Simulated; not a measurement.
Ta₃N

The calculation's input:

```
crystal:
  lattice:
    - [3.9695993417, 0.0, 0.0]
    - [0.0, 3.9695993417, 0.0]
    - [0.0, 0.0, 3.9695993417]
  atoms:
    - { symbol: Ta, position: [0.0, 0.5, 0.5] }
    - { symbol: Ta, position: [0.5, 0.0, 0.5] }
    - { symbol: Ta, position: [0.5, 0.5, 0.0] }
    - { symbol: "N", position: [0.0, 0.0, 0.0] }
basis:
  ecutwfc: 420
kpoints:
  mp_grid: { grid: [12, 12, 12] }
hamiltonian:
  xc: pbe
scf:
  occupations: { method: gaussian, width: 0.1 }
output:
  forces: true
  stress: true
  eigenvalues: true
  write_density: true
  write_potential: true
  elf: true
  volumetric_format: npy
relax:
  adjacent_minimum: "off"
  f_tol: 0.01
  max_steps: 80
  cell: { stress_tol: 0.05 }
```

Command:

```sh
dft run input.yaml --threads 1 --pin off --max-ram 2560MiB --backend cpu --events-out ev --progress --plain --runs-dir out
```

Below, planes, directions and counts refer to the conventional cell (a = 3.96 Å, b = 3.96 Å, c = 3.96 Å, α = 90.00°, β = 90.00°, γ = 90.00°).

The fields are those of the relaxed geometry.

Space group Pm-3m; started from the Cu3Au (L1_2)_221 prototype, which need not be the ambient phase.

Level of theory: DFT PBE, scalar-relativistic, plane waves, PAW.

In a PAW calculation such maps are meaningful between the atoms, not at the nuclei.

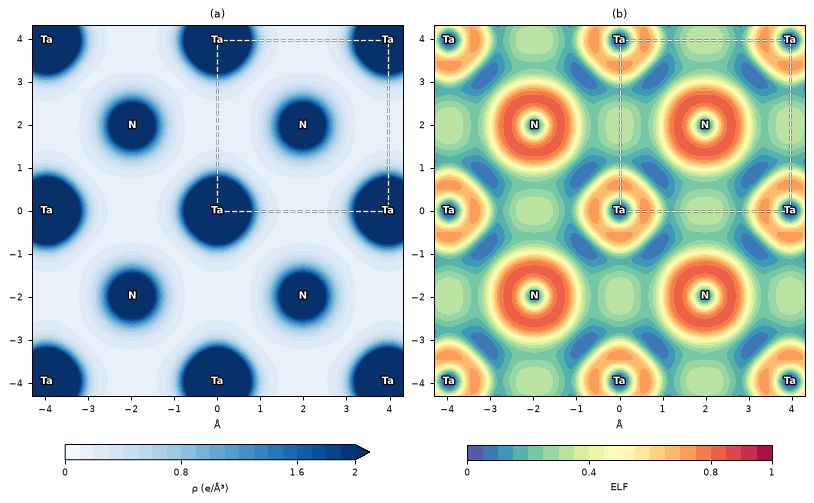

Figure 1. (a) valence electron density; (b) ELF on the (010) plane of the conventional cell.

Question: Describe what can be read from this map.

Answer:
- The section cuts through Ta and N sites.
- Ta–N (2.80 Å): ρ is about 0.18 e/Å³ halfway; the ELF is about 0.10 at the midpoint; no localised pair shows between them.
- Between the atoms the lowest density in this plane is 0.15 e/Å³.
- The features right at Ta lie inside the PAW spheres, where the map follows smoothed inner orbitals and isn't to be read closely.

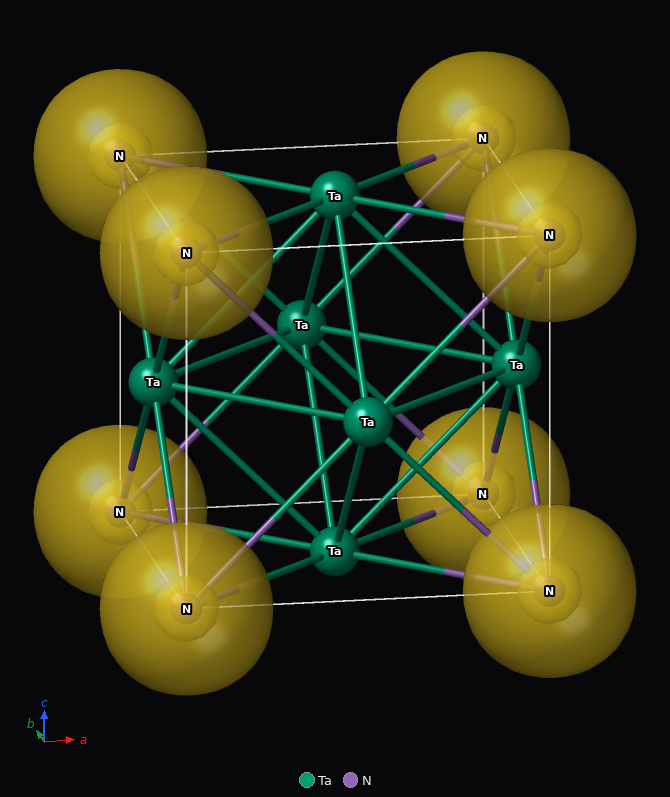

Figure 2. Isosurface of the electron localisation function at 0.6 (yellow), seen slightly off an axis. Only the valence region is drawn (cores and ρ < 0.01 e/Å³ removed). Sticks mark near contacts.

Question: Where are the electrons localised?

Answer: The ELF exceeds this value in one region wrapped around N (its valence shell), counted in one cell of 4 atoms. Any copies at cell faces, edges or corners count once. Along the contacts the grid gives the following. Ta–Ta (2.80 Å): the ELF is about 0.40 at the midpoint.

Question: Does the calculation give a band gap?

Answer: It has no gap at the Fermi level in this calculation; for some compounds with open d or f shells that is a failure of the functional, or of the magnetic order tried, and not a property.

Timing: the PBE cell relaxation behind this (4 atoms in its input) took 18 s on one thread of Intel Xeon 6975P-C (Granite Rapids), with a peak memory of 0.46 GiB. The host was shared, and the program was a development build.
